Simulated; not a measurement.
System: Na3Sb, space group Fm-3m (No. 225), 4 atoms in the primitive cell, relaxed with r2SCAN; cubic a = 7.462 Å. Run without spin-orbit coupling: HSE06, built-in PAW set, 4×4×4 k mesh, 420 eV cutoff, fixed occupations. Run with it: HSE06, built-in PAW set, 4×4×4 k mesh, 420 eV cutoff, Fermi-Dirac smearing of 0.02 eV. Neither carries moments.

Without spin-orbit coupling the direct gaps are 1.09 eV at Γ and 2.75 eV at L.

What does spin-orbit coupling change near the gap?

Answer. The threefold valence top at Γ (six states with spin) splits into a fourfold level on top and a twofold one 0.61 eV below it, the split-off level. The vertical gap goes from 1.09 to 0.90 eV at Γ and from 2.75 to 2.57 eV at L. A third of the splitting is 0.20 eV, which accounts for the change at Γ: the fourfold level rises by about that much. The smallest gap over all k points computed narrows from 1.09 eV (valence top at Γ, conduction bottom at Γ) to 0.90 eV.

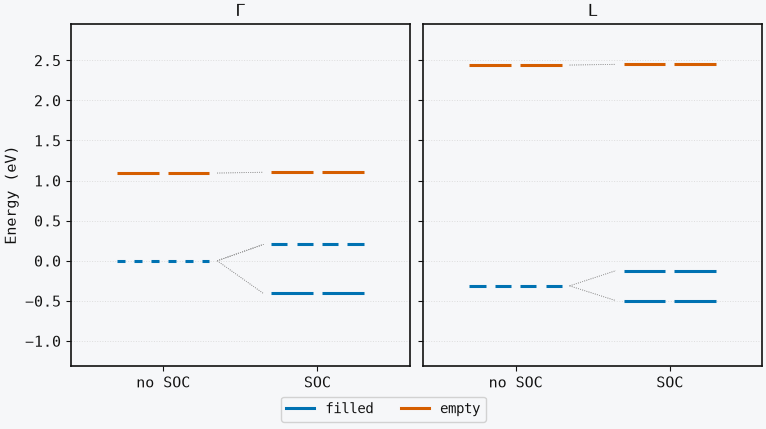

Levels at Γ and L, each bar one state with spin counted. Zero is the valence top without spin-orbit coupling, and the two sets are aligned on the mean of the six top valence states at Γ.

The k mesh is thin for exact exchange. The PAW data sets were made with another functional. The cell was built by a generator and needn't be a form met in nature.

Of two timed runs behind this (inputs of 4 atoms), the shorter took 55 s of wall time and the longer 4.7 min, on 2 threads of Arm Neoverse V1. Among them: HSE06 single point, 55 s. Launch command: `dft run input.yaml --threads 2 --pin off --max-ram 2211MiB --backend cpu --events-out ev --progress --plain --runs-dir out`. The hosts were shared, so the times are rough. The program was a development build.
